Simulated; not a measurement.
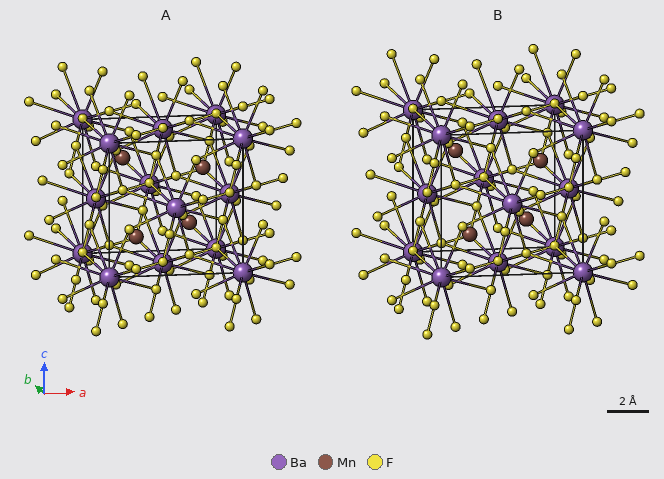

Two geometries of crystalline BaMnF$_{4}$ (built on the MgInCu4 type) (coarse preliminary run), drawn at one scale. One is the start of a relaxation, the other its converged end. The picture is a ball-and-stick view of the conventional cell (4 times the calculation's cell), seen slightly off an axis. Lengths and directions refer to the drawn axes.

All numbers below come from DFT PBEsol, scalar-relativistic, plane waves, PAW. Set-up: plane-wave cutoff 420 eV; k-point mesh 4 × 4 × 4; occupations gaussian; smearing width 0.1 eV; collinear spin; cell and atoms relaxed; force threshold 0.04 eV/Å; at most 70 steps.

Which of the two is the end point?

Structure A is the relaxed one. Case: MgInCu4 type (F-43m, No. 216). After 4 accepted moves (6 points after the start) the energy has fallen by 0.493 eV per cell of the calculation. Largest force component: 0.0083 eV/Å at the start, 0.0015 eV/Å at the end. Pressure: −8.79 GPa at the start and −0.01 GPa at the end. At 2 points the geometry stayed and the basis and grid were re-selected for the new cell (energy shift of 23.2 meV per cell of the calculation at most each time). The largest moves relative to the cell, 0.005 Å, are those of F atoms. Ba and Mn stay in place. The drawn cell changes as follows: a = b = c 7.192 → 6.781 Å (−5.7 %); the volume changes by −16.2 %. Near-neighbour distances that change, for instance: Ba–Mn 3.114 → 2.936 Å, Ba–F 2.982 → 2.812 Å. The space group stays F-43m (No. 216). Cost: 42 s on 1 thread of Arm Neoverse V2, on a shared host, peak memory 0.36 GiB.
